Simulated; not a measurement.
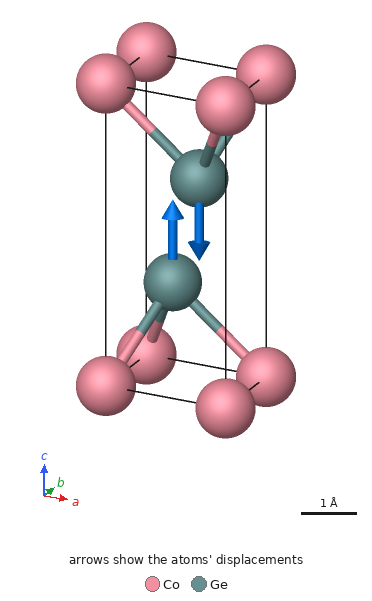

One vibrational mode of crystalline CoGe$_{2}$ (a generated structure) at the zone centre. The blue arrows give the relative displacements of the atoms. The picture is a ball-and-stick view of the cell of the calculation, seen slightly off an axis.

Computed with DFT PBE, scalar-relativistic, plane waves, PAW.

The input:
```yaml
crystal:
  lattice:
    - [3.0309722536, 0.0, 0.0]
    - [-1.5154861268, 2.6248989698, 0.0]
    - [0.0, 0.0, 5.6099630182]
  atoms:
    - { symbol: Co, position: [0.0, 0.0, 0.0] }
    - { symbol: Ge, position: [0.6666666667, 0.3333333333, 0.7011686597] }
    - { symbol: Ge, position: [0.3333333333, 0.6666666667, 0.2988313403] }
basis:
  ecutwfc: 420
kpoints:
  mp_grid: { grid: [18, 18, 8] }
hamiltonian:
  xc: pbe
scf:
  occupations: { method: fermi_dirac, width: 0.15 }
output:
  eigenvalues: true
phonons:
  method: dfpt
  eigenvectors: true
```

Launched with:
```bash
dft run input.yaml --threads 1 --pin off --max-ram 2560MiB --backend cpu --events-out ev --progress --plain --runs-dir out
```

The frequencies depend somewhat on the k-mesh and the smearing.

Question: What mode is this, and where does it lie in the spectrum?

Answer: This is the A₁g mode at 218 cm⁻¹, optical level 3 of 4, counted from below, Raman-active by symmetry. The Co atoms stay at rest; all motion is along c; atoms of one kind move against one another, with no net shift of their sublattice.

The PBE phonon run behind this took 5.3 min of wall time on one thread of AMD EPYC 9R45 (Zen 5), with a peak memory of 2.2 GiB. The host was shared with other jobs. The program was a development build.
